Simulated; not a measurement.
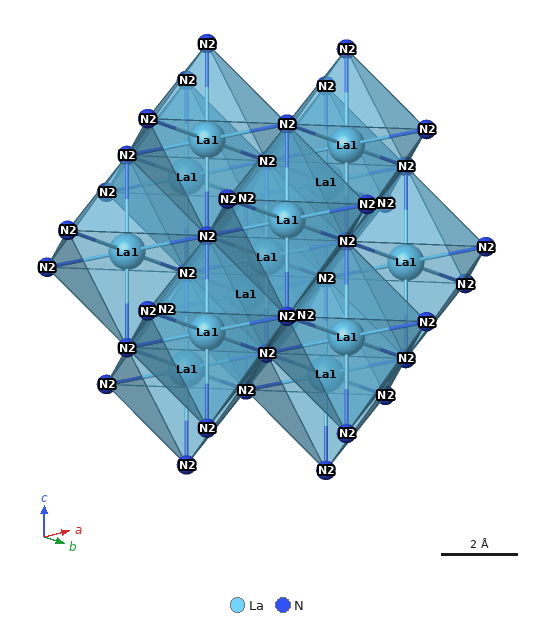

Fig. 1: The structure as given in the input (polyhedral view of the cell 4 times as large as that of the calculation, set on its symmetry axes, seen at an oblique angle; polyhedra are completed across the faces of the cell; atoms are numbered from 1 in the order of the input).

# LaN: a failed or faulty run and its cure

System: LaN (Fm-3m, 2 atoms in the cell).
Method of run 1: DFT, PBE, plane waves, PAW.

The structure was built on a prototype by a generator; it need not be a known phase. Text and figures count atoms from 1; the logs count them from 0 in places.

## The input, run 1
```yaml
crystal:
  lattice:
    - [3.7548473894, 0.0, 0.0]
    - [0.0, 5.3101561028, 0.0]
    - [1.8774236947, 2.6550780514, 1.8774236947]
  atoms:
    - { symbol: LAx, position: [0.0, 0.5, 0.0] }
    - { symbol: "N", position: [0.0, 0.0, 0.0] }
basis:
  ecutwfc: 420
kpoints:
  mp_grid: { grid: [9, 7, 18] }
hamiltonian:
  xc: pbe
scf:
  occupations: { method: gaussian, width: 0.1 }
  max_iter: 50
output:
  forces: true
  eigenvalues: true
  stress: true
```

Command:
```bash
dft run input.yaml --threads 2 --pin off --max-ram 4096MiB --backend cpu --events-out ev --progress --plain --runs-dir out
```

Hardware: 2 threads of AMD EPYC (Zen 3), 176 GiB of memory available, shared host.

## Output (run 1)
```
Error: YAML parse error: error: line 7 column 17: `LAx` is not an element symbol (H … Og, case-exact)
 --> <input>:7:17
  |
5 |     - [1.8774236947, 2.6550780514, 1.8774236947]
6 |   atoms:
7 |     - { symbol: LAx, position: [0.0, 0.5, 0.0] }
  |                 ^ `LAx` is not an element symbol (H … Og, case-exact)
8 |     - { symbol: "N", position: [0.0, 0.0, 0.0] }
9 | basis:
  |
```

### What went wrong, and how is the input to be mended?

This input holds a deliberate fault: an unknown element (`crystal.atoms[0].symbol`). The program refused the input: “YAML parse error: error: line 7 column 17: `LAx` is not an element symbol (H … Og, case-exact) --> <input>:7:17 | 5 | - [1.8774236947, 2.6550780514, 1.8774236947] 6 | atoms: 7 | - { symbol: LAx, position: [0.0, 0.5, 0.0] } | ^ `LAx` is not an element symbol (H … Og, case-exact) 8 | - { symbol: "N", position: [0.0, …”

A run of the same system that converges differs from this input as follows (lines with − go, lines with + come):
```diff
-    - { symbol: LAx, position: [0.0, 0.5, 0.0] }
+    - { symbol: La, position: [0.0, 0.5, 0.0] }
-  max_iter: 50
```

## Output, shortened to warnings, some set-up lines, iterations and results (run 2)
```
Warning: crystal.symmetry: narrowed to the stabiliser of the k-point mesh — unitary ops 48 → 4; excluded 44 operations that carry a point of the 9×7×18 mesh (shift [0, 0, 0]) off the mesh (the run samples exactly the mesh kpoints.mp_grid names, as under crystal.symmetry.detect: false, and its converged state has the mesh's symmetry, not the crystal's; ε∞, the Born charges and the force constants …
Basis set: ecut = 420 eV, 725 PW (Γ), exchange–correlation on 54×72×54 points (8 copies of the dense FFT grid, shifted against one another)
Symmetry: 4 space group operations
k-points: 320 of 1134
Initial density: superposition of atomic densities (neutral atoms: chi_scale 0, normalization atom), corrected by the library's trained network
[...]
SCF iter   1: F=—  HF=-6636.650797 eV  |F-HF|=—  |Δ(HF+E_count)|=         —  Δρ=1.10e-3  dr2=4.87e-4  ethr=1.77e-3  ⟨swp⟩=3.3  Hψ=17209  notcnv=0
SCF iter   2: F=—  HF=-6636.650528 eV  |F-HF|=—  |Δ(HF+E_count)|=   2.69e-4  Δρ=5.29e-4  dr2=5.89e-5  ethr=3.05e-6  ⟨swp⟩=2.0  Hψ=8755  notcnv=0
SCF iter   3: F=—  HF=-6636.650578 eV  |F-HF|=—  |Δ(HF+E_count)|=   5.01e-5  Δρ=2.85e-4  dr2=2.00e-5  ethr=3.68e-7  ⟨swp⟩=2.0  Hψ=5066  notcnv=0
SCF iter   4: F=—  HF=-6636.650606 eV  |F-HF|=—  |Δ(HF+E_count)|=   2.74e-5  Δρ=1.07e-4  dr2=3.26e-6  ethr=1.25e-7  ⟨swp⟩=2.5  Hψ=6281  notcnv=0
SCF iter   5: F=—  HF=-6636.650610 eV  |F-HF|=—  |Δ(HF+E_count)|=   4.51e-6  Δρ=2.80e-5  dr2=3.34e-7  ethr=2.04e-8  ⟨swp⟩=2.5  Hψ=5663  notcnv=0
SCF iter   6: F=-6636.650610 eV  HF=-6636.650610 eV  |F-HF|=2.86e-9  |Δ(HF+E_count)|=   2.35e-7  Δρ=3.89e-6  dr2=7.46e-9  ethr=6.25e-10  ⟨swp⟩=5.0  Hψ=18264  notcnv=0
SCF 1 converged in 6 iterations: F = -6636.650610 eV  dr2 = 7.46e-9
SCF converged after 6 iterations
Free energy (F): -6636.650610 eV
Harris-Foulkes:  -6636.650610 eV  (|F-HF|=2.86e-9)
Internal energy: -6636.649845 eV  (E = F + TS)
E sigma→0 (E₀):  -6636.650228 eV
Entropy (-TS):   -0.000765 eV (-0.382 meV/atom)
Fermi energy:    11.615134 eV
--- Per-component energies (eV) ---
  E_band       = 3.255312
  E_kinetic    = 320.574411
  E_local      = -418.725909  (includes V_loc(G=0)·N_el)
  E_nonlocal   = 141.660232
  E_hartree    = 133.417371
  E_xc         = -199.971496
  E_vxc        = -224.581561  (∫ρ·V_xc dr)
  E_paw        = -5543.478648  (= ΣΔE_a)
  E_vpaw       = -82.505729  (= ΣTr[D̂ρ^β])
  E_aug_tail   = 0.000089  (compensation charges beyond the density's cutoff)
  E_ewald      = -1070.125895
  E_smearing   = -0.000765  (= −TS)
  E_closure    = 0.000000  (closes the sum)
  Σ components = -6636.650610   (vs F -6636.650610, Δ=0.00e0)
--- Forces (eV/Å), atoms counted from 1 ---
  atom   1  La     0.00000000     0.00000000     0.00000000
  atom   2  N      0.00000000     0.00000000     0.00000000
  max |Σ_I F_I| component: 3.94e-31 eV/Å
--- Stress (GPa, compression-positive) ---
        0.012817      -0.000000      -0.000000
       -0.000000      -0.026918       0.000038
       -0.000000       0.000038       0.004139
  P = ⅓ Tr σ = -0.0033 GPa (-0.033 kbar)
```

## The two runs side by side

| quantity | run 1 | run 2 |
| --- | --- | --- |
| outcome | refused | converged |
| free energy per atom (eV) | – | −3318.3253 |
| gap on the mesh (eV) | – | 0.00 |
| pressure (GPa) | – | 0.00 |
| volume per atom (Å³) | – | 18.72 |
| largest force (eV/Å) | – | 0.000 |
| SCF iterations | – | 6 |
| irreducible k-points | – | 320 |
| plane waves at Γ | – | 725 |

Notes on run 2: Warnings of the run: the k-point mesh lowers the symmetry that the run can use.
